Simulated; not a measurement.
## GaSb: a changed input and its effect

System: GaSb (4 atoms in the cell).
Method of run A: DFT PBE, scalar-relativistic, plane waves, PAW, no spin polarisation.

The structure was built on a prototype by a generator; it need not be a known phase. Text and figures count atoms from 1; the logs count them from 0 in places.

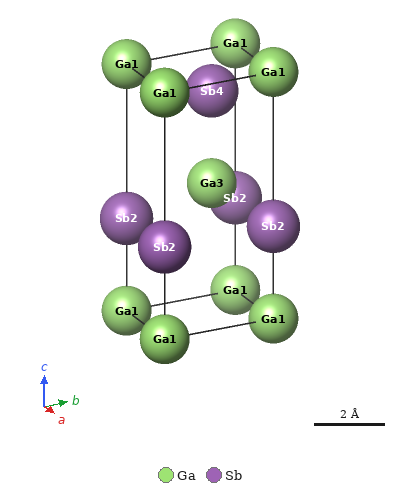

The structure as given in the input (spheres-only view of the cell of the calculation, seen slightly off an axis; atoms are numbered from 1 in the order of the input).

Input file, run A:
```yaml
crystal:
  lattice:
    - [4.3786217913, 2.922e-07, 0.0]
    - [-2.1893111487, 3.7919975587, 0.0]
    - [0.0, 0.0, 7.2198617558]
  atoms:
    - { symbol: Ga, position: [0.0, 0.0, 0.000476413] }
    - { symbol: Sb, position: [0.0, 0.0, 0.374523587] }
    - { symbol: Ga, position: [0.3333333333, 0.6666666667, 0.500476413] }
    - { symbol: Sb, position: [0.3333333333, 0.6666666667, 0.874523587] }
basis:
  ecutwfc: 420
kpoints:
  mp_grid: { grid: [21, 21, 12] }
hamiltonian:
  xc: pbe
scf:
  occupations: { method: gaussian, width: 0.1 }
output:
  forces: true
  stress: true
  eigenvalues: true
```

Command:
```bash
dft run input.yaml --threads 1 --pin off --max-ram 2560MiB --backend cpu --events-out ev --progress --plain --runs-dir out
```

Hardware: 1 thread of Arm Neoverse V1, 24 GiB of memory available, shared host.

Output, shortened to warnings, some set-up lines, iterations and results (run A):
```
Basis set: ecut = 420 eV, 2335 PW (Γ), exchange–correlation on 60×60×100 points (8 copies of the dense FFT grid, shifted against one another)
Symmetry: 12 space group operations
k-points: 336 of 5292 (time reversal used)
Initial density: superposition of atomic densities (neutral atoms: chi_scale 0, normalization atom), corrected by the library's trained network
[...]
SCF iter   1: F=—  HF=-20535.631705 eV  |F-HF|=—  |Δ(HF+E_count)|=         —  Δρ=1.16e-3  dr2=2.27e-3  ethr=1.77e-3  ⟨swp⟩=6.2  Hψ=47250  notcnv=0
SCF iter   2: F=—  HF=-20535.628990 eV  |F-HF|=—  |Δ(HF+E_count)|=   2.71e-3  Δρ=8.18e-4  dr2=1.44e-3  ethr=4.05e-6  ⟨swp⟩=2.0  Hψ=23146  notcnv=0
SCF iter   3: F=—  HF=-20535.628966 eV  |F-HF|=—  |Δ(HF+E_count)|=   2.35e-5  Δρ=4.62e-4  dr2=5.34e-4  ethr=2.56e-6  ⟨swp⟩=2.0  Hψ=15861  notcnv=0
SCF iter   4: F=—  HF=-20535.629106 eV  |F-HF|=—  |Δ(HF+E_count)|=   1.40e-4  Δρ=3.02e-4  dr2=9.00e-5  ethr=9.54e-7  ⟨swp⟩=2.4  Hψ=19710  notcnv=0
SCF iter   5: F=—  HF=-20535.629084 eV  |F-HF|=—  |Δ(HF+E_count)|=   2.26e-5  Δρ=1.46e-4  dr2=2.07e-5  ethr=1.61e-7  ⟨swp⟩=2.0  Hψ=20374  notcnv=0
SCF iter   6: F=—  HF=-20535.629089 eV  |F-HF|=—  |Δ(HF+E_count)|=   5.38e-6  Δρ=3.66e-5  dr2=2.42e-6  ethr=3.70e-8  ⟨swp⟩=2.0  Hψ=16914  notcnv=0
SCF iter   7: F=—  HF=-20535.629091 eV  |F-HF|=—  |Δ(HF+E_count)|=   1.36e-6  Δρ=1.22e-5  dr2=1.15e-7  ethr=4.31e-9  ⟨swp⟩=2.0  Hψ=20376  notcnv=0
SCF iter   8: F=-20535.629091 eV  HF=-20535.629091 eV  |F-HF|=3.26e-9  |Δ(HF+E_count)|=   1.01e-7  Δρ=4.28e-6  dr2=2.07e-8  ethr=1.79e-10  ⟨swp⟩=8.6  Hψ=44487  notcnv=0
SCF 1 converged in 8 iterations: F = -20535.629091 eV  dr2 = 2.07e-8
SCF converged after 8 iterations
Free energy (F): -20535.629091 eV
Harris-Foulkes:  -20535.629091 eV  (|F-HF|=3.26e-9)
Internal energy: -20535.628942 eV  (E = F + TS)
E sigma→0 (E₀):  -20535.629016 eV
Entropy (-TS):   -0.000149 eV (-0.037 meV/atom)
Fermi energy:    7.276264 eV
--- Per-component energies (eV) ---
  E_band       = -549.361547
  E_kinetic    = 644.033586
  E_local      = -7962.982022  (includes V_loc(G=0)·N_el)
  E_nonlocal   = 1574.150990
  E_hartree    = 3657.939379
  E_xc         = -413.660056
  E_vxc        = -306.584363  (∫ρ·V_xc dr)
  E_paw        = -13129.618146  (= ΣΔE_a)
  E_vpaw       = -1813.870856  (= ΣTr[D̂ρ^β])
  E_aug_tail   = -0.000251  (compensation charges beyond the density's cutoff)
  E_ewald      = -4905.492422
  E_smearing   = -0.000149  (= −TS)
  E_closure    = 0.000000  (closes the sum)
  Σ components = -20535.629091   (vs F -20535.629091, Δ=0.00e0)
--- Forces (eV/Å), atoms counted from 1 ---
  atom   1  Ga     0.00000000     0.00000000    -0.00364777
  atom   2  Sb     0.00000000     0.00000000     0.00364995
  atom   3  Ga    -0.00000000    -0.00000000    -0.00364777
  atom   4  Sb    -0.00000000    -0.00000000     0.00364995
  max |Σ_I F_I| component: 4.36e-6 eV/Å
--- Stress (GPa, compression-positive) ---
       -0.009136       0.000000       0.000000
        0.000000      -0.009136      -0.000000
       -0.000000      -0.000000      -0.013273
  P = ⅓ Tr σ = -0.0105 GPa (-0.105 kbar)
```

For run B the input was changed thus:
```diff
-  mp_grid: { grid: [21, 21, 12] }
+  mp_grid: { grid: [4, 4, 2], shift: [0.5, 0.5, 0.5] }
+  algorithm: direct_min
```

What does this change do to the results?

The free energy of run B is 7.6 meV per atom lower, which comes mainly from the change of mesh; a solver setting shouldn't move a converged energy. A gap of 1.12 eV opens on the mesh, where run A has none. Between meshes this is a matter of sampling: the true gap is no larger than the smaller value. The irreducible k-points go from 336 to 6. On the same kind of shared host run B took about 0.051 times as long.

Output, shortened to warnings, some set-up lines, iterations and results (run B):
```
Warning: crystal.symmetry: narrowed to the stabiliser of the k-point mesh — unitary ops 12 → 4; excluded 8 operations that carry a point of the 4×4×2 mesh (shift [0.5, 0.5, 0.5]) off the mesh (the run samples exactly the mesh kpoints.mp_grid names, as under crystal.symmetry.detect: false, and its converged state has the mesh's symmetry, not the crystal's; ε∞, the Born charges and the force …
Basis set: ecut = 420 eV, 2335 PW (Γ), exchange–correlation on 60×60×100 points (8 copies of the dense FFT grid, shifted against one another)
Symmetry: 4 space group operations
k-points: 6 of 32 (time reversal used)
Initial density: superposition of atomic densities (neutral atoms: chi_scale 0, normalization atom), corrected by the library's trained network
[...]
SCF iter   1: F=—  HF=-20535.658236 eV  |F-HF|=—  |Δ(HF+E_count)|=         —  Δρ=1.68e-3  dr2=5.00e-3  ethr=1.77e-3  ⟨swp⟩=6.7  Hψ=787  notcnv=0
SCF iter   2: F=—  HF=-20535.659797 eV  |F-HF|=—  |Δ(HF+E_count)|=   1.56e-3  Δρ=5.73e-4  dr2=6.12e-4  ethr=8.94e-6  ⟨swp⟩=4.0  Hψ=562  notcnv=0
SCF iter   3: F=—  HF=-20535.659556 eV  |F-HF|=—  |Δ(HF+E_count)|=   2.42e-4  Δρ=1.49e-4  dr2=1.71e-5  ethr=2.64e-8  ⟨swp⟩=4.0  Hψ=1005  notcnv=0
SCF iter   4: F=—  HF=-20535.659546 eV  |F-HF|=—  |Δ(HF+E_count)|=   9.53e-6  Δρ=2.79e-5  dr2=8.11e-7  ethr=2.64e-8  ⟨swp⟩=3.0  Hψ=467  notcnv=0
SCF iter   5: F=-20535.659546 eV  HF=-20535.659546 eV  |F-HF|=2.17e-8  |Δ(HF+E_count)|=   4.22e-7  Δρ=4.84e-6  dr2=1.25e-8  ethr=1.45e-9  ⟨swp⟩=3.2  Hψ=485  notcnv=0
SCF 1 converged in 5 iterations: F = -20535.659546 eV  dr2 = 1.25e-8
  Residual-converged pass: ⟨swp⟩=4.0  Hψ=548  notcnv=0  max |occ|·‖R‖ = 6.1e-6 eV (tolerance 6.7e-6 eV)  dr2=1.26e-8  dr2_onsite=1.29e-8  max |Δocc| = 3.9e-19
SCF converged after 5 iterations
Stability not checked: this state was not tested for a lower state beside it, because a direct minimisation reached the state, and no test of it is asked (direct_minimisation; see scf.lower_state_search)
Free energy (F): -20535.659546 eV
Harris-Foulkes:  -20535.659546 eV  (|F-HF|=2.17e-8)
Internal energy: -20535.659546 eV  (E = F + TS)
E sigma→0 (E₀):  -20535.659546 eV
Fermi energy:    7.310178 eV
--- Per-component energies (eV) ---
  E_band       = -549.662589
  E_kinetic    = 643.931855
  E_local      = -7962.688231  (includes V_loc(G=0)·N_el)
  E_nonlocal   = 1574.161157
  E_hartree    = 3657.694513
  E_xc         = -413.626350
  E_vxc        = -306.542295  (∫ρ·V_xc dr)
  E_paw        = -13129.639817  (= ΣΔE_a)
  E_vpaw       = -1813.908553  (= ΣTr[D̂ρ^β])
  E_aug_tail   = -0.000251  (compensation charges beyond the density's cutoff)
  E_ewald      = -4905.492422
  E_smearing   = -0.000000  (= −TS)
  E_closure    = -0.000000  (closes the sum)
  Σ components = -20535.659546   (vs F -20535.659546, Δ=0.00e0)
--- Forces (eV/Å), atoms counted from 1 ---
  atom   1  Ga     0.00118308    -0.00068305    -0.01869932
  atom   2  Sb    -0.00739845     0.00427149     0.01870150
  atom   3  Ga    -0.00118308     0.00068305    -0.01869932
  atom   4  Sb     0.00739845    -0.00427149     0.01870150
  max |Σ_I F_I| component: 4.36e-6 eV/Å
--- Stress (GPa, compression-positive) ---
       -0.609959       0.618175      -0.000000
        0.618175       0.103849       0.000000
       -0.000000       0.000000       0.193977
  P = ⅓ Tr σ = -0.1040 GPa (-1.040 kbar)
```

The two runs side by side:

| quantity | run A | run B |
| --- | --- | --- |
| outcome | converged | converged |
| free energy per atom (eV) | −5133.9073 | −5133.9149 |
| gap on the mesh (eV) | 0.00 | 1.12 |
| pressure (GPa) | −0.01 | −0.10 |
| largest force (eV/Å) | 0.004 | 0.021 |
| SCF iterations | 8 | – |
| irreducible k-points | 336 | 6 |
| plane waves at Γ | 2335 | 2335 |
| wall time (shared host) | 2.4 min | 7.2 s |

For run B: These settings are looser than, or depart from, a standard set-up, so the numbers are not reference values for this system. Warnings: the k-point mesh lowers the symmetry that the run can use.
